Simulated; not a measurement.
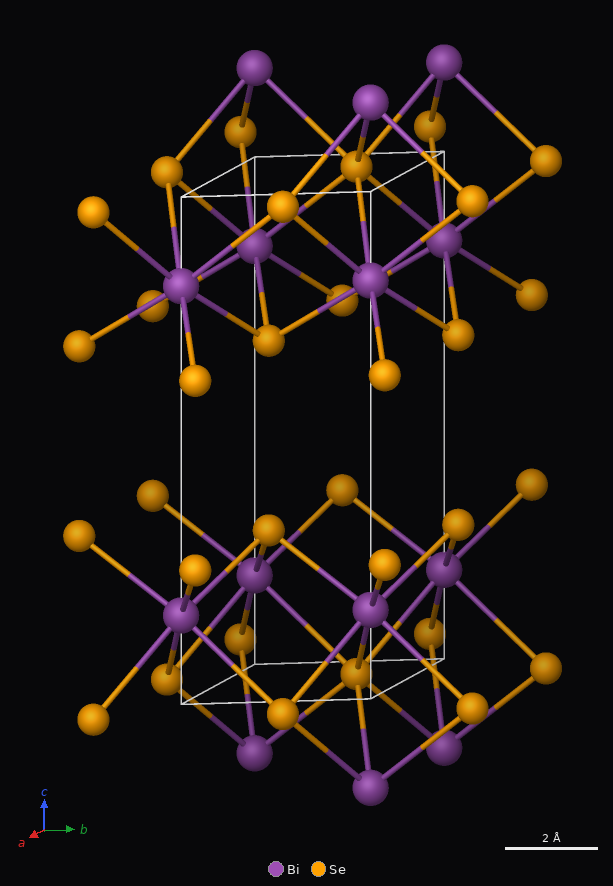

This ball-and-stick model is shown slightly off an axis. The box is the conventional unit cell; atoms on or close to its faces, edges and corners are drawn wherever they repeat. Periodic images bonded to atoms of the box are shown as well. Cell: a = 4.17 Å, b = 4.17 Å, c = 11.38 Å, α = 90.00°, β = 90.00°, γ = 120.00°.

The model was built from a structure type filled with these elements by a generator (whether the compound takes this form wasn't checked). Earlier steps of the study, as a rule a relaxation of our own, may have changed the cell and positions, so they can lie some per cent off the listed ones. An electronic-structure calculation with the program was run on it.

What is this?

Answer. The stoichiometry is Bi2Se3. The lattice is primitive hexagonal and the space group P-6m2 (No. 187). Atoms per cell: 5 (2 Bi, 3 Se). Bi sits among six Se in a distorted octahedral arrangement at about 2.9 to 3.1 Å. Se takes two kinds of site: 1c with six Bi in a trigonal prismatic arrangement at about 3.1 Å; 2i with three Bi in a trigonal pyramidal arrangement at about 2.9 Å. The contacts within bonding distance build Bi2Se3 layers parallel to (001).

The numbers come from DFT PBE, scalar-relativistic, plane waves, PAW, using cutoff 420 eV, k-points on a 12×12×4 grid, Gaussian smearing of 0.02 eV, no spin polarisation.

Is it conducting or gapped at this level?

Answer. A semiconductor at this level, with a gap of 0.56 eV, indirect.

What charge does Bader's analysis assign to each element?

Answer. Bi +1.04 e; Se -0.84 to -0.62 e.

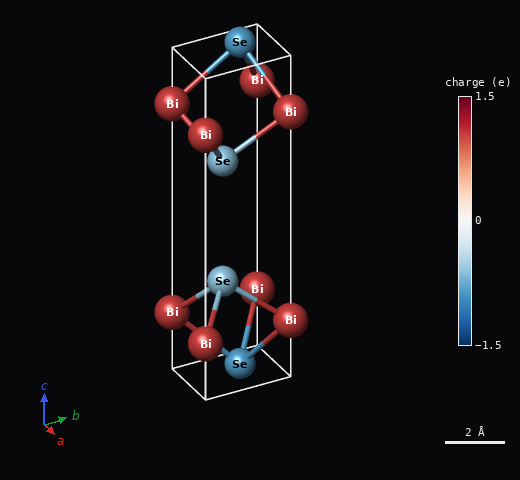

The atoms coloured by those charges. The run's cell of 5 atoms is drawn.

Is this an equilibrium geometry for the method given?

Answer. Yes. The largest force is 0.01 eV/Å. The pressure is 0.0 GPa, close to zero.

Timing: the PBE single point behind this (5 atoms in its input) needed 2.2 min of wall time on one thread of Intel Xeon Gold 6455B (Sapphire Rapids), with a peak memory of 1 GiB. The command was `dft run input.yaml --threads 1 --pin off --max-ram 3072MiB --backend cpu --events-out ev --progress --plain --runs-dir out`. The host was shared, so the time is rough. The program was a development build.
